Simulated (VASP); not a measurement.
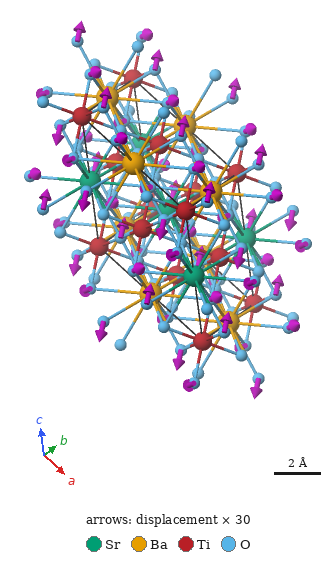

A relaxation of solid BaSrTi2O6 (a generated structure, set up in P4/mmm). The starting structure is drawn; purple arrows show the displacements (the part carried along by the change of the cell is left out), 30 times their true length.

The picture is a ball-and-stick view of the cell of the calculation, seen slightly off an axis.

The run lets cell and atoms move.

These are results of Kohn-Sham DFT of a periodic cell, LDA, VASP PAW LDA potentials, recommended (VASP 6.6.1), not measurements.

Input
```
PREC = Accurate ; ENCUT = 600
EDIFF = 1E-6 ; ISMEAR = 0
SIGMA = 0.03 ; LREAL = False
LASPH = True ; NELM = 80
ALGO = Normal ; ISIF = 3
LWAVE = False ; LCHARG = False
IBRION = 2 ; NSW = 90
EDIFFG = -0.01 ; KPAR = 4
```

Command:
```bash
cat potpaw_LDA.64/Sr_sv/POTCAR potpaw_LDA.64/Ba_sv/POTCAR potpaw_LDA.64/Ti_sv/POTCAR potpaw_LDA.64/O/POTCAR > POTCAR
mpirun -np 4 vasp_std > vasp.out
```

Q: Which element moves most?

A: Oxygen: up to 0.033 Å, against 0.000 Å for strontium.

Q: What happened in the run?

A: The largest moves relative to the cell, 0.033 Å, are those of O atoms. Sr and Ba and Ti stay in place. The volume changes by −3.8 %, with a = b = c 6.851 → 6.764 Å (−1.3 %). Among the contacts that change: O–Sr 2.797 → 2.737 Å, Sr–Ti 3.426 → 3.382 Å, Ba–Ti 3.426 → 3.382 Å, Ba–O 2.797 → 2.763 Å. The space group stays P4/mmm (No. 123). After 6 geometry steps the energy has fallen by 12.7 meV per atom. The largest force component goes from 0.37 to 0.0054 eV/Å. The pressure goes from −6.76 to 0.03 GPa.

The LDA cell relaxation behind this (20 atoms in its input) took 32 min (wall time) on 4 MPI ranks of AMD EPYC 7R13 (Zen 3). The host was shared with other jobs, which can slow a run.
